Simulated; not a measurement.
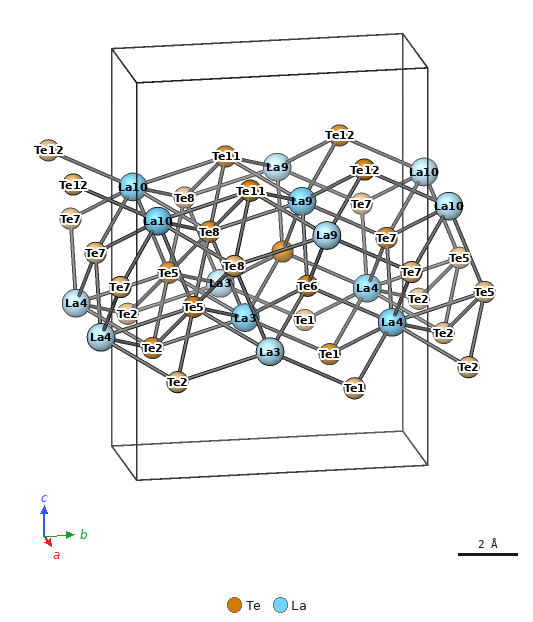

*The starting structure (ball-and-stick view of the cell of the calculation, with the vacuum cut short, seen slightly off an axis; neighbours outside the cell are drawn fainter; atoms are numbered from 1 in the order of the input). An atom can appear more than once, as a periodic image.*

Geometry relaxation of LaTe2 (part 1 of 2)

The run: geometry relaxation of LaTe2 (slab, 12 atoms in the cell). Method and program: DFT PBEsol, scalar-relativistic, plane waves, PAW, no spin polarisation.

The input holds or restrains some coordinates. Forces given for the steps count only the free coordinates. It belongs to a series of runs on one base structure; here: clean slab, lower half held. Figures and captions count atoms from 1; the log counts them from 0 in places.

### Input file
```yaml
crystal:
  lattice:
    - [4.4926848302, 0.0, 0.0]
    - [0.0, 10.1624668898, 0.0]
    - [0.0, 0.0, 24.1307185992]
  atoms:
    - { symbol: Te, position: [0.5, 0.7061305198, 0.3522481092] }
    - { symbol: Te, position: [0.5, 0.0977200371, 0.3747504541] }
    - { symbol: La, position: [0.5, 0.4155407624, 0.4125647021] }
    - { symbol: La, position: [0.0, 0.877619349, 0.4204359034] }
    - { symbol: Te, position: [0.0, 0.1954400743, 0.4582501514] }
    - { symbol: Te, position: [0.0, 0.5870295916, 0.4807524963] }
    - { symbol: Te, position: [0.5, 0.9015705941, 0.5192475037] }
    - { symbol: Te, position: [0.5, 0.2931601114, 0.5417498486] }
    - { symbol: La, position: [0.5, 0.6109808366, 0.5795640966] }
    - { symbol: La, position: [0.0, 0.0730594233, 0.5874352979] }
    - { symbol: Te, position: [0.0, 0.3908801485, 0.6252495459] }
    - { symbol: Te, position: [0.0, 0.7824696658, 0.6477518908] }
basis:
  ecutwfc: 420
kpoints:
  mp_grid: { grid: [7, 3, 1] }
hamiltonian:
  xc: pbesol
scf:
  occupations: { method: gaussian, width: 0.1 }
output:
  forces: true
  eigenvalues: true
relax:
  adjacent_minimum: "off"
  f_tol: 0.03
  max_steps: 70
  constraints: [{ sites: [0, 1, 2, 3, 4, 5] }]
efield:
  axis: 3
  dipole_correction: true
  ramp_width: 0.04
```

Run on 4 threads of Arm Neoverse V2, 24 GiB of memory available, shared host.

Launch command:
```bash
dft run input.yaml --threads 4 --pin off --max-ram 10240MiB --backend cpu --events-out ev --progress --plain --runs-dir out
```

### Output
```
Engine: dft, aarch64-unknown-linux-gnu
Pseudopotentials: kind: paw
Pseudopotential: Te, paw, valence charge 16, recommended cutoff 420 eV (normal), Te.paw
Pseudopotential: La, paw, valence charge 11, recommended cutoff 420 eV (normal), La.paw
Functional definition: PBEsol
  exchange = pbesol_x
  correlation = pbesol_c
Crystal: 12 atoms, lattice volume = 1101.730 Å³
Basis set: ecut = 420 eV, 21623 PW (Γ), exchange–correlation on 64×144×324 points (8 copies of the dense FFT grid, shifted against one another)
Bands: 104, of which v1, the nominal top of the filled ones, is band 86 counted from 1 (85 counted from 0)
Symmetry: 2 space group operations
k-points: 8 of 21 (time reversal used)
Non-local potential: Te, projectors of the file, l = 0: 2, l = 1: 2, l = 2: 2, l = 3: 2
Non-local potential: La, projectors of the file, l = 0: 3, l = 1: 2, l = 2: 2, l = 3: 3
PAW form: soft (Blöchl's): semilocal exchange-correlation on the pseudo side does not see the compensation charge
PAW frozen core: Te, regenerated for the run's functional, and the local potential with it (the file was generated under x = pbe(κ = 0.804, μ = 0.2195149727645171), c = pbe(β = 0.06672455060314922))
PAW frozen core: La, regenerated for the run's functional, and the local potential with it (the file was generated under x = pbe(κ = 0.804, μ = 0.2195149727645171), c = pbe(β = 0.06672455060314922))
PAW one-centre angular grid: Te, 590 points (default); XC on 64 Gauss nodes
PAW one-centre angular grid: La, 590 points (default); XC on 64 Gauss nodes
Initial density: superposition of atomic densities (neutral atoms: chi_scale 0, normalization atom), corrected by the library's trained network
Initial wavefunctions: pseudopotential atomic-orbital guess
Functional: x = pbesol(κ = 0.804, μ = 0.12345679012345678), c = pbesol(β = 0.046)
SCF iter   1: F=—  HF=-79870.171792 eV  |F-HF|=—  |Δ(HF+E_count)|=         —  Δρ=2.45e-3  dr2=1.10e-1  ethr=1.77e-3  p=0.000 e·Å  D=7.44e-14 V/Å  ΔV_dip=-0.00 eV  dr2_dipole=4.14e-7  V_vac-E_F(+/−)=4.97/4.97 eV  ⟨swp⟩=8.2  Hψ=3492  notcnv=0
efield: sawtooth ramp at fractional position 0.9800 (placed from the atoms, in the widest stretch of the axis that holds none; the zero of the levels goes with the place), width 0.0400; the density the first Hamiltonian is built on has a dipole p = 0.000 e·Å; the dipole correction subtracts the counter field D = 7.44e-14 V/Å, which shifts the + side's vacuum level by -0.00 eV against the − side's; the planar-averaged density in the ramp window peaks in size at 2.7e-6 e/Å³
preconditioner: auto → LDOS  [insulator: Δε(μ)=0.275 eV  Ē_g=5.738 eV  σ=0.100 eV  W_gap=0.95  n_scr=158 (ndim 8)  ℏωp=8.7 eV  f_vac=0.600  D(μ)=0.62/eV (n_scr^D=2)  ε∞_Penn≈3.3  β→1.0]
SCF iter   2: F=—  HF=-79870.182358 eV  |F-HF|=—  |Δ(HF+E_count)|=   1.06e-2  Δρ=1.32e-3  dr2=1.17e-1  ethr=6.40e-5  p=-0.000 e·Å  D=-2.70e-5 V/Å  ΔV_dip=0.00 eV  dr2_dipole=2.95e-6  V_vac-E_F(+/−)=4.88/4.88 eV  ⟨swp⟩=3.5  Hψ=1861  notcnv=0  defer=86
SCF iter   3: F=—  HF=-79870.167546 eV  |F-HF|=—  |Δ(HF+E_count)|=   1.48e-2  Δρ=6.95e-4  dr2=3.98e-2  ethr=6.40e-5  p=0.000 e·Å  D=7.21e-6 V/Å  ΔV_dip=-0.00 eV  dr2_dipole=7.54e-7  V_vac-E_F(+/−)=4.95/4.95 eV  ⟨swp⟩=2.5  Hψ=1369  notcnv=0  defer=86
SCF iter   4: F=—  HF=-79870.162016 eV  |F-HF|=—  |Δ(HF+E_count)|=   5.53e-3  Δρ=2.46e-4  dr2=2.69e-3  ethr=2.31e-5  p=0.000 e·Å  D=9.94e-6 V/Å  ΔV_dip=-0.00 eV  dr2_dipole=6.31e-8  V_vac-E_F(+/−)=4.93/4.93 eV  ⟨swp⟩=2.0  Hψ=905  notcnv=0  defer=86
SCF iter   5: F=—  HF=-79870.161668 eV  |F-HF|=—  |Δ(HF+E_count)|=   3.49e-4  Δρ=4.85e-5  dr2=7.93e-5  ethr=1.57e-6  p=0.000 e·Å  D=1.64e-6 V/Å  ΔV_dip=-0.00 eV  dr2_dipole=2.57e-10  V_vac-E_F(+/−)=4.93/4.93 eV  ⟨swp⟩=2.4  Hψ=1163  notcnv=0  defer=68
SCF iter   6: F=-79870.161659 eV  HF=-79870.161660 eV  |F-HF|=1.29e-6  |Δ(HF+E_count)|=   7.58e-6  Δρ=1.37e-5  dr2=3.92e-6  ethr=1.31e-8  p=0.000 e·Å  D=8.52e-7 V/Å  ΔV_dip=-0.00 eV  dr2_dipole=2.46e-9  V_vac-E_F(+/−)=4.93/4.93 eV  ⟨swp⟩=17.5  Hψ=4564  notcnv=0
SCF 1 converged in 6 iterations: F = -79870.161659 eV  dr2 = 3.92e-6
  greatest PAW one-centre occupation: 0.998 electrons in one spin orbital (limit 2), on the Te atom at site 7 (counted from 0), in its partial waves of l = 2
relax step   1: F+E_penalty+E_count = -79870.16165870 eV  Δ(F+E_penalty+E_count) = +0.000e0 eV  max|allowed force component| = 1.011e0 eV/Å  Δτ_max = 0.0000 Å  (6 SCF iters, dr2 threshold 2.25e-5 eV, accepted)
Initial density: handed on by an earlier stage of this run
Initial wavefunctions: those handed on with the density
iter 1 solved again at ethr=9.67e-5 eV; its pass at ethr=3.10e-3 eV (dr2=1.66e-1 eV) is discarded
SCF iter   1: F=—  HF=-79870.390338 eV  |F-HF|=—  |Δ(HF+E_count)|=         —  Δρ=2.19e-3  dr2=1.69e-1  ethr=9.67e-5  p=0.000 e·Å  D=8.26e-7 V/Å  ΔV_dip=-0.00 eV  dr2_dipole=8.91e-3  V_vac-E_F(+/−)=4.93/4.93 eV  ⟨swp⟩=2.0  Hψ=2678  notcnv=0  defer=97
efield: sawtooth ramp at fractional position 0.9800 (handed on by an earlier solve), width 0.0400; the density the first Hamiltonian is built on has a dipole p = 0.000 e·Å; the dipole correction subtracts the counter field D = 8.26e-7 V/Å, which shifts the + side's vacuum level by -0.00 eV against the − side's; the planar-averaged density in the ramp window peaks in size at 2.8e-7 e/Å³
preconditioner: auto → Resta (q_TF=auto, 2.002 Å⁻¹)  ε∞=3.3  [insulator: Δε(μ)=0.340 eV  Ē_g=5.773 eV  σ=0.100 eV  W_gap=0.98  n_scr=158 (ndim 8)  ℏωp=8.7 eV  f_vac=0.601  D(μ)=0.18/eV (n_scr^D=0)  ε∞_Penn≈3.3  vacuum switching on, ρ_ref=2.4e-3 e/Å³]
SCF iter   2: F=—  HF=-79870.376623 eV  |F-HF|=—  |Δ(HF+E_count)|=   1.37e-2  Δρ=1.40e-3  dr2=1.57e-1  ethr=9.67e-5  p=0.058 e·Å  D=9.55e-3 V/Å  ΔV_dip=-0.23 eV  dr2_dipole=4.17e-2  V_vac-E_F(+/−)=4.78/5.01 eV  ⟨swp⟩=4.5  Hψ=1004  notcnv=0  defer=98
SCF iter   3: F=—  HF=-79870.374049 eV  |F-HF|=—  |Δ(HF+E_count)|=   2.57e-3  Δρ=1.13e-3  dr2=1.52e-1  ethr=9.15e-5  p=-0.008 e·Å  D=-1.26e-3 V/Å  ΔV_dip=0.03 eV  dr2_dipole=4.83e-2  V_vac-E_F(+/−)=4.93/4.90 eV  ⟨swp⟩=2.9  Hψ=1052  notcnv=0  defer=98
SCF iter   4: F=—  HF=-79870.365357 eV  |F-HF|=—  |Δ(HF+E_count)|=   8.69e-3  Δρ=5.54e-4  dr2=9.30e-3  ethr=8.81e-5  p=0.021 e·Å  D=3.50e-3 V/Å  ΔV_dip=-0.08 eV  dr2_dipole=1.25e-3  V_vac-E_F(+/−)=4.87/4.95 eV  ⟨swp⟩=2.2  Hψ=864  notcnv=0  defer=99
SCF iter   5: F=—  HF=-79870.366185 eV  |F-HF|=—  |Δ(HF+E_count)|=   8.28e-4  Δρ=2.06e-4  dr2=7.58e-4  ethr=5.41e-6  p=0.025 e·Å  D=4.04e-3 V/Å  ΔV_dip=-0.10 eV  dr2_dipole=1.55e-7  V_vac-E_F(+/−)=4.86/4.95 eV  ⟨swp⟩=2.1  Hψ=1001  notcnv=0  defer=99
SCF iter   6: F=—  HF=-79870.366865 eV  |F-HF|=—  |Δ(HF+E_count)|=   6.80e-4  Δρ=7.19e-5  dr2=2.29e-4  ethr=4.41e-7  p=0.022 e·Å  D=3.60e-3 V/Å  ΔV_dip=-0.09 eV  dr2_dipole=1.13e-5  V_vac-E_F(+/−)=4.87/4.95 eV  ⟨swp⟩=2.0  Hψ=1065  notcnv=0  defer=99
SCF iter   7: F=—  HF=-79870.367012 eV  |F-HF|=—  |Δ(HF+E_count)|=   1.47e-4  Δρ=2.97e-5  dr2=4.64e-5  ethr=1.33e-7  p=0.021 e·Å  D=3.46e-3 V/Å  ΔV_dip=-0.08 eV  dr2_dipole=5.26e-6  V_vac-E_F(+/−)=4.87/4.95 eV  ⟨swp⟩=2.0  Hψ=926  notcnv=0  defer=99
SCF iter   8: F=-79870.367040 eV  HF=-79870.367043 eV  |F-HF|=2.96e-6  |Δ(HF+E_count)|=   3.11e-5  Δρ=1.44e-5  dr2=9.08e-6  ethr=2.70e-8  p=0.021 e·Å  D=3.46e-3 V/Å  ΔV_dip=-0.08 eV  dr2_dipole=1.17e-6  V_vac-E_F(+/−)=4.87/4.95 eV  ⟨swp⟩=19.5  Hψ=4287  notcnv=0
SCF 2 converged in 8 iterations: F = -79870.367040 eV  dr2 = 9.08e-6
  greatest PAW one-centre occupation: 0.998 electrons in one spin orbital (limit 2), on the Te atom at site 4 (counted from 0), in its partial waves of l = 2
relax step   2: F+E_penalty+E_count = -79870.36704048 eV  Δ(F+E_penalty+E_count) = -2.054e-1 eV  max|allowed force component| = 1.900e-1 eV/Å  Δτ_max = 0.1947 Å  (8 SCF iters, dr2 threshold 6.39e-5 eV, accepted)
SCF iter   1: F=—  HF=-79870.392503 eV  |F-HF|=—  |Δ(HF+E_count)|=         —  Δρ=1.28e-3  dr2=3.70e-2  ethr=4.86e-4  p=0.021 e·Å  D=3.46e-3 V/Å  ΔV_dip=-0.08 eV  dr2_dipole=2.49e-3  V_vac-E_F(+/−)=4.87/4.95 eV  ⟨swp⟩=5.2  Hψ=1621  notcnv=0  defer=100
efield: sawtooth ramp at fractional position 0.9800 (handed on by an earlier solve), width 0.0400; the density the first Hamiltonian is built on has a dipole p = 0.021 e·Å; the dipole correction subtracts the counter field D = 3.46e-3 V/Å, which shifts the + side's vacuum level by -0.08 eV against the − side's; the planar-averaged density in the ramp window peaks in size at 5.3e-7 e/Å³
preconditioner: auto → Resta (q_TF=auto, 2.002 Å⁻¹)  ε∞=3.2  [insulator: Δε(μ)=0.359 eV  Ē_g=5.847 eV  σ=0.100 eV  W_gap=0.99  n_scr=158 (ndim 8)  ℏωp=8.7 eV  f_vac=0.601  D(μ)=0.14/eV (n_scr^D=0)  ε∞_Penn≈3.2  vacuum switching on, ρ_ref=2.5e-3 e/Å³]
SCF iter   2: F=—  HF=-79870.391085 eV  |F-HF|=—  |Δ(HF+E_count)|=   1.42e-3  Δρ=7.80e-4  dr2=5.30e-2  ethr=2.15e-5  p=0.049 e·Å  D=8.00e-3 V/Å  ΔV_dip=-0.19 eV  dr2_dipole=1.59e-2  V_vac-E_F(+/−)=4.80/4.99 eV  ⟨swp⟩=2.6  Hψ=1183  notcnv=0  defer=102
SCF iter   3: F=—  HF=-79870.391563 eV  |F-HF|=—  |Δ(HF+E_count)|=   4.78e-4  Δρ=7.13e-4  dr2=6.53e-2  ethr=2.15e-5  p=0.006 e·Å  D=1.02e-3 V/Å  ΔV_dip=-0.02 eV  dr2_dipole=2.15e-2  V_vac-E_F(+/−)=4.90/4.92 eV  ⟨swp⟩=3.9  Hψ=1206  notcnv=0  defer=102
SCF iter   4: F=—  HF=-79870.387534 eV  |F-HF|=—  |Δ(HF+E_count)|=   4.03e-3  Δρ=3.76e-4  dr2=3.66e-3  ethr=2.15e-5  p=0.026 e·Å  D=4.25e-3 V/Å  ΔV_dip=-0.10 eV  dr2_dipole=5.59e-4  V_vac-E_F(+/−)=4.85/4.95 eV  ⟨swp⟩=2.0  Hψ=865  notcnv=0  defer=100
SCF iter   5: F=—  HF=-79870.387378 eV  |F-HF|=—  |Δ(HF+E_count)|=   1.56e-4  Δρ=2.02e-4  dr2=4.82e-4  ethr=2.13e-6  p=0.029 e·Å  D=4.82e-3 V/Å  ΔV_dip=-0.12 eV  dr2_dipole=1.60e-6  V_vac-E_F(+/−)=4.84/4.96 eV  ⟨swp⟩=2.0  Hψ=887  notcnv=0  defer=100
SCF iter   6: F=—  HF=-79870.387725 eV  |F-HF|=—  |Δ(HF+E_count)|=   3.48e-4  Δρ=3.85e-5  dr2=9.89e-5  ethr=2.80e-7  p=0.027 e·Å  D=4.46e-3 V/Å  ΔV_dip=-0.11 eV  dr2_dipole=2.86e-5  V_vac-E_F(+/−)=4.85/4.96 eV  ⟨swp⟩=2.0  Hψ=1146  notcnv=0  defer=100
SCF iter   7: F=—  HF=-79870.387733 eV  |F-HF|=—  |Δ(HF+E_count)|=   7.21e-6  Δρ=1.86e-5  dr2=6.78e-6  ethr=5.75e-8  p=0.028 e·Å  D=4.60e-3 V/Å  ΔV_dip=-0.11 eV  dr2_dipole=3.93e-7  V_vac-E_F(+/−)=4.85/4.96 eV  ⟨swp⟩=2.0  Hψ=974  notcnv=0  defer=100
SCF iter   8: F=-79870.387740 eV  HF=-79870.387739 eV  |F-HF|=4.69e-7  |Δ(HF+E_count)|=   6.82e-6  Δρ=7.51e-6  dr2=1.59e-6  ethr=1.31e-9  p=0.028 e·Å  D=4.61e-3 V/Å  ΔV_dip=-0.11 eV  dr2_dipole=2.32e-8  V_vac-E_F(+/−)=4.85/4.96 eV  ⟨swp⟩=18.6  Hψ=4484  notcnv=0
SCF 3 converged in 8 iterations: F = -79870.387740 eV  dr2 = 1.59e-6
relax step   3: F+E_penalty+E_count = -79870.38773996 eV  Δ(F+E_penalty+E_count) = -2.070e-2 eV  max|allowed force component| = 7.920e-2 eV/Å  Δτ_max = 0.0984 Å  (8 SCF iters, dr2 threshold 2.26e-6 eV, accepted)
SCF iter   1: F=—  HF=-79870.389913 eV  |F-HF|=—  |Δ(HF+E_count)|=         —  Δρ=4.19e-4  dr2=2.53e-3  ethr=2.44e-5  p=0.028 e·Å  D=4.61e-3 V/Å  ΔV_dip=-0.11 eV  dr2_dipole=1.73e-5  V_vac-E_F(+/−)=4.85/4.96 eV  ⟨swp⟩=3.0  Hψ=1702  notcnv=0  defer=99
efield: sawtooth ramp at fractional position 0.9800 (handed on by an earlier solve), width 0.0400; the density the first Hamiltonian is built on has a dipole p = 0.028 e·Å; the dipole correction subtracts the counter field D = 4.61e-3 V/Å, which shifts the + side's vacuum level by -0.11 eV against the − side's; the planar-averaged density in the ramp window peaks in size at 8.3e-7 e/Å³
preconditioner: auto → Resta (q_TF=auto, 2.002 Å⁻¹)  ε∞=3.2  [insulator: Δε(μ)=0.349 eV  Ē_g=5.827 eV  σ=0.100 eV  W_gap=0.99  n_scr=158 (ndim 8)  ℏωp=8.7 eV  f_vac=0.601  D(μ)=0.16/eV (n_scr^D=0)  ε∞_Penn≈3.2  vacuum switching on, ρ_ref=2.5e-3 e/Å³]
SCF iter   2: F=—  HF=-79870.389544 eV  |F-HF|=—  |Δ(HF+E_count)|=   3.69e-4  Δρ=2.17e-4  dr2=1.17e-3  ethr=1.47e-6  p=0.031 e·Å  D=5.03e-3 V/Å  ΔV_dip=-0.12 eV  dr2_dipole=2.00e-4  V_vac-E_F(+/−)=4.85/4.97 eV  ⟨swp⟩=2.0  Hψ=1247  notcnv=0  defer=99
SCF iter   3: F=—  HF=-79870.389901 eV  |F-HF|=—  |Δ(HF+E_count)|=   3.56e-4  Δρ=2.02e-4  dr2=7.17e-3  ethr=6.78e-7  p=0.021 e·Å  D=3.46e-3 V/Å  ΔV_dip=-0.08 eV  dr2_dipole=2.37e-3  V_vac-E_F(+/−)=4.87/4.95 eV  ⟨swp⟩=2.6  Hψ=1060  notcnv=0  defer=99  recentre
SCF iter   4: F=—  HF=-79870.389458 eV  |F-HF|=—  |Δ(HF+E_count)|=   4.43e-4  Δρ=5.70e-5  dr2=1.67e-4  ethr=6.78e-7  p=0.030 e·Å  D=4.85e-3 V/Å  ΔV_dip=-0.12 eV  dr2_dipole=4.51e-5  V_vac-E_F(+/−)=4.85/4.97 eV  ⟨swp⟩=2.0  Hψ=901  notcnv=0  defer=99
SCF iter   5: F=—  HF=-79870.389459 eV  |F-HF|=—  |Δ(HF+E_count)|=   1.19e-6  Δρ=2.47e-5  dr2=9.90e-6  ethr=9.74e-8  p=0.028 e·Å  D=4.67e-3 V/Å  ΔV_dip=-0.11 eV  dr2_dipole=1.25e-7  V_vac-E_F(+/−)=4.85/4.96 eV  ⟨swp⟩=2.0  Hψ=891  notcnv=0  defer=99
SCF iter   6: F=—  HF=-79870.389683 eV  |F-HF|=—  |Δ(HF+E_count)|=   2.24e-4  Δρ=1.00e-5  dr2=2.23e-6  ethr=5.75e-9  p=0.028 e·Å  D=4.68e-3 V/Å  ΔV_dip=-0.11 eV  dr2_dipole=3.80e-8  V_vac-E_F(+/−)=4.85/4.97 eV  ⟨swp⟩=2.4  Hψ=1151  notcnv=0  defer=99
SCF iter   7: F=—  HF=-79870.389684 eV  |F-HF|=—  |Δ(HF+E_count)|=   1.19e-6  Δρ=4.12e-6  dr2=2.61e-7  ethr=1.30e-9  p=0.028 e·Å  D=4.67e-3 V/Å  ΔV_dip=-0.11 eV  dr2_dipole=1.20e-10  V_vac-E_F(+/−)=4.85/4.96 eV  ⟨swp⟩=2.0  Hψ=1051  notcnv=0  defer=99
SCF iter   8: F=-79870.389685 eV  HF=-79870.389685 eV  |F-HF|=1.15e-8  |Δ(HF+E_count)|=   4.10e-7  Δρ=1.56e-6  dr2=9.39e-8  ethr=5.81e-11  p=0.028 e·Å  D=4.67e-3 V/Å  ΔV_dip=-0.11 eV  dr2_dipole=1.49e-9  V_vac-E_F(+/−)=4.85/4.97 eV  ⟨swp⟩=16.5  Hψ=4236  notcnv=0
SCF 4 converged in 8 iterations: F = -79870.389685 eV  dr2 = 9.39e-8
relax step   4: F+E_penalty+E_count = -79870.38968465 eV  Δ(F+E_penalty+E_count) = -1.945e-3 eV  max|allowed force component| = 2.437e-2 eV/Å  Δτ_max = 0.0466 Å  (8 SCF iters, accepted)
```

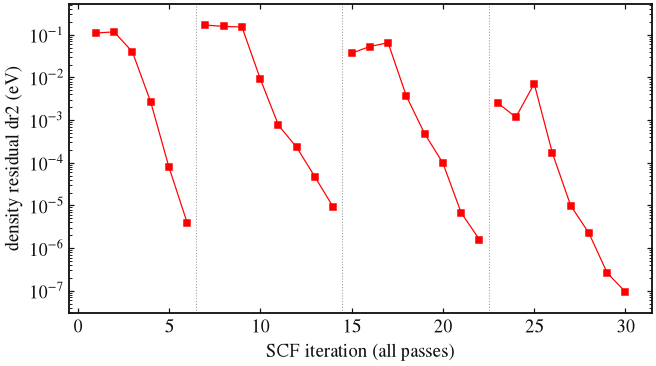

*Convergence of the self-consistent field: density residual dr2 against the SCF iteration. The dotted lines part the SCF passes of the relaxation: geometry steps, rejected trials and re-solves on a re-selected basis.*

The passes take 6, 8, 8 and 8 iterations.

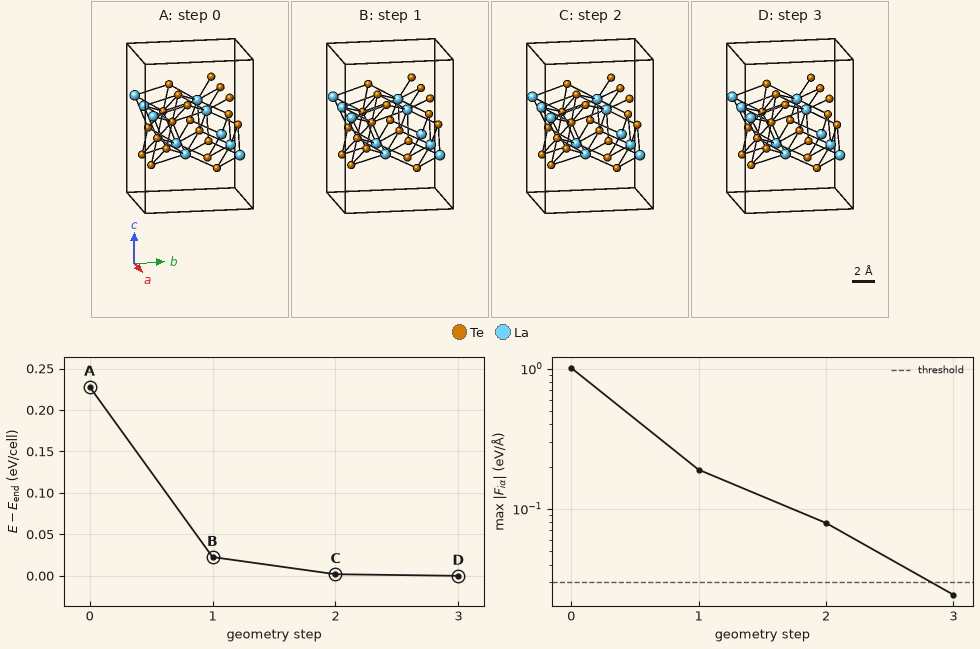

*Frames of the restrained relaxation (ball-and-stick view of the 2 × 1 repeat of the cell, with the vacuum cut short, seen slightly off an axis) above the curves, on which the letters mark them (the first geometry is step 0 here and step 1 in the log).*

Cost: the PBEsol relaxation behind this (12 atoms in its input) needed 2.1 min of wall time on 4 threads of Arm Neoverse V2. The machine was shared, so the time is rough. The program was a development build.
